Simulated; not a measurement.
System: TiPbO₃, space group Pm-3m (No. 221) (cell built by us, not taken from a database).

Input of the run:
```
crystal:
  lattice:
    - [3.9409, 0.0, 0.0]
    - [0.0, 3.9409, 0.0]
    - [0.0, 0.0, 3.9409]
  atoms:
    - { symbol: Pb, position: [0.0, 0.0, 0.0] }
    - { symbol: Ti, position: [0.5, 0.5, 0.5] }
    - { symbol: O, position: [0.5, 0.5, 0.0] }
    - { symbol: O, position: [0.5, 0.0, 0.5] }
    - { symbol: O, position: [0.0, 0.5, 0.5] }
basis:
  ecutwfc: 420
kpoints:
  mp_grid: { grid: [8, 8, 8] }
hamiltonian:
  xc: pbe
  dispersion: d3bj
scf:
  occupations: { method: fixed }
output:
  eigenvalues: true
phonons:
  method: dfpt
  dielectric: true
  rigid_motions: translations
  eigenvectors: true
```

Run as:
```bash
dft run input.yaml --threads 2 --pin off --max-ram 7168MiB --backend cpu --events-out ev --progress --plain --runs-dir out
```

Computed with an electronic-structure code: harmonic phonon frequencies at the zone centre with atoms at rest in the given cell, without the long-range term of polar modes, the three translations left out, imaginary frequencies are negative; plane waves with PAW datasets, Γ-centred k mesh. Level: PBE with D3(BJ), no spin polarisation.

- wave cutoff: 420 eV
- k mesh: 8×8×8
- occupations: fixed
- pressure: −0.1 GPa
- phonon method: linear response

Predict the zone-centre optical phonon frequencies (the three acoustic modes are left out).

Three modes are imaginary, the softest at 165.3i cm⁻¹, so the structure is dynamically unstable. The highest mode lies at 478.5 cm⁻¹ (without the field of polar modes). The optical modes lie at 165.3i (×3), 99.7 (×3), 232.6 (×3), 478.5 (×3) cm⁻¹.

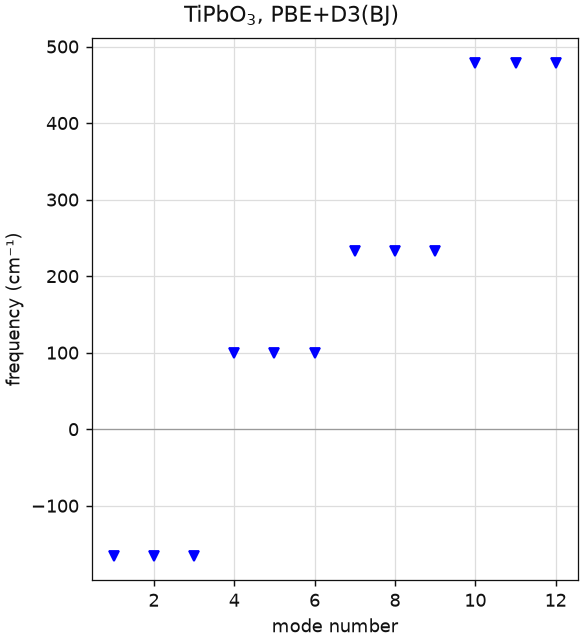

Imaginary frequencies are drawn as negative.

Limits of the calculation: response not fully shown to be converged on the k mesh.

Cost: the PBE+D3(BJ) phonon run behind this took 59 s of wall time on 2 threads of Intel Xeon 6975P-C (Granite Rapids), with a peak memory of 1.4 GiB. The host was shared, so the time is rough. The program was a development build.
